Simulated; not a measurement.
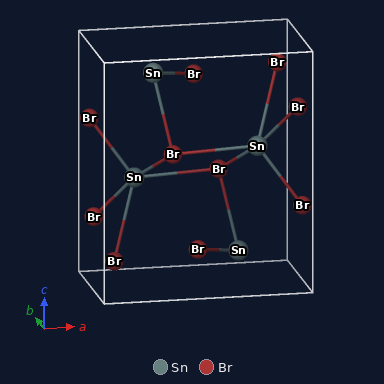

We look at a ball-and-stick model of the crystal slightly off an axis. The outline marks the conventional unit cell. Cell: a = 8.01 Å, b = 4.73 Å, c = 9.39 Å, α = 90.00°, β = 90.00°, γ = 90.00°.

The geometry is that of a generated cell, made by putting these elements into a known structure type (the compound may or may not exist in this form), without relaxation. It was run through an electronic-structure code as a DFT input.

Question: State composition, symmetry and coordination.

Answer: The solid is SnBr₂. It is primitive orthorhombic, space group Pnma (No. 62). In the cell are 4 Sn, 8 Br, which makes 4 formula units. Counting contacts within bonding distance, the coordination numbers are Sn 7 and Br 3 to 4 (mean 3.5).

Electronic-structure method: unnamed code, DFT, PAW plane waves, r2SCAN. Parameters: a kinetic-energy cutoff of 500 eV, k-points about 0.26 Å⁻¹ apart, Fermi-Dirac smearing of 0.04 eV, no spin polarisation.

Question: What is the electronic character?

Answer: A semiconductor at this level, with a gap of 2.96 eV on the k-mesh.

Question: How charged are the atoms, by the Bader scheme?

Answer: Sn +1.23 e; Br -0.61 e.

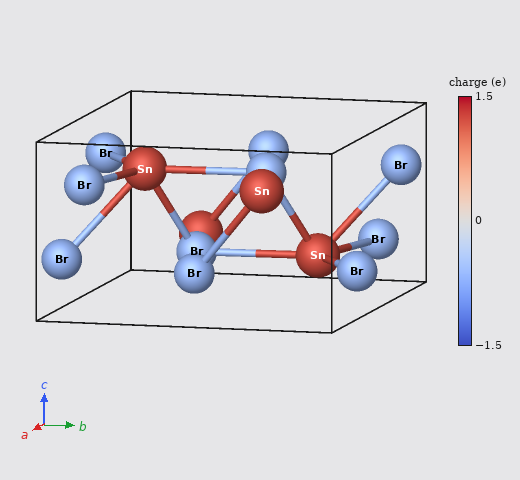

The atoms coloured by those charges. The run's cell of 12 atoms is drawn, so axes and origin can differ from the first picture.

Question: Do the forces and the stress vanish for this geometry?

Answer: No. The largest force is 0.43 eV/Å, on Br. The pressure is -0.2 GPa.

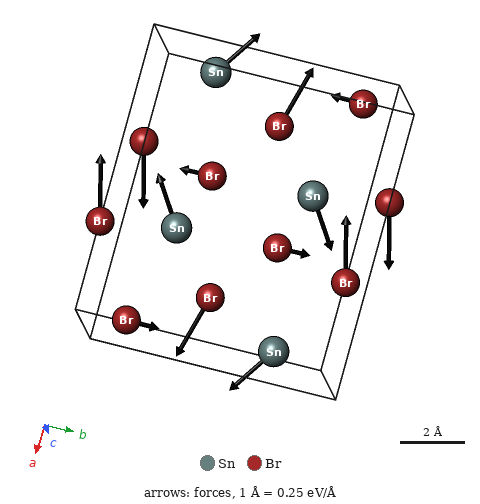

The forces as arrows. The run's cell of 12 atoms is drawn, so axes and origin can differ from the first picture.

Time and hardware: the run behind this (12 atoms in its input) took 2.8 min on one thread (processor not recorded). The program was a development build.
